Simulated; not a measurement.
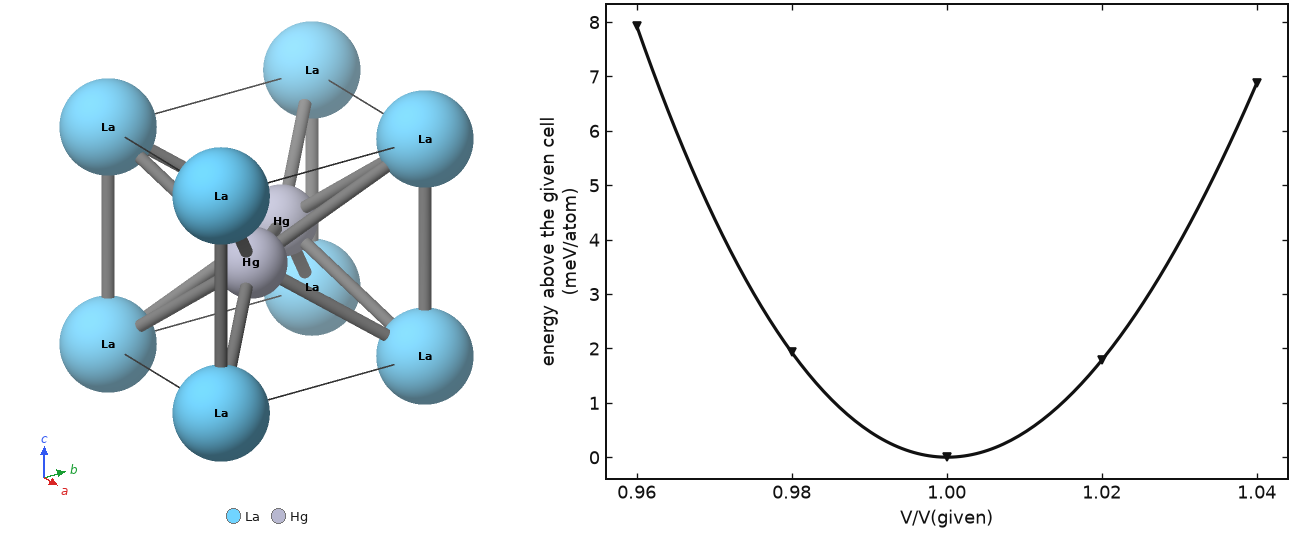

The picture above shows the energy above the given cell against V/V(given) for LaHg₂, space group P6/mmm (No. 191) (cell built by us, not taken from a database). The conventional cell is drawn beside the plot.

Starting cell:
```
La Hg
1.0
     5.00309    0.00000    0.00000
    -2.50154    4.33280    0.00000
     0.00000    0.00000    3.47515
La Hg
1 2
Direct
  0.00000 0.00000 0.00000
  0.33333 0.66667 0.50000
  0.66667 0.33333 0.50000
```

Calculation: plane-wave density functional theory, PAW datasets, Gaussian smearing 0.05 eV: equation of state, the given cell scaled in volume with shape and atoms relaxed at each volume (as far as symmetry leaves them free). Level: PBEsol, no spin polarisation.

PAW set soft_2; wave cutoff 420 eV; k mesh 8×8×8.

V(given) is 25.11 Å³/atom.

From this curve and the settings, what does the calculation give for the pressure at the same points?

The pressure falls from 2.538 GPa at V/V(given) 0.96 to −2.169 GPa at 1.04, and changes sign near 1.00.

```json
{"V/V(given)": "0.96", "pressure (GPa)": "2.538"}
{"V/V(given)": "0.98", "pressure (GPa)": "1.267"}
{"V/V(given)": "1.00", "pressure (GPa)": "0.001"}
{"V/V(given)": "1.02", "pressure (GPa)": "-1.151"}
{"V/V(given)": "1.04", "pressure (GPa)": "-2.169"}
```

Wall-clock times with 3 atoms in the input, where recorded: PBEsol fixed-volume relaxation (4 runs), 9.3 to 13 s each; PBEsol single point, 16 s. They ran on 4 threads of Arm Neoverse N1. Launch command: `dft run input.yaml --threads 4 --pin off --max-ram 4096MiB --backend cpu --events-out ev --progress --plain --runs-dir out`. This isn't a like-for-like benchmark. The hosts were shared with other jobs. The program was a development build.
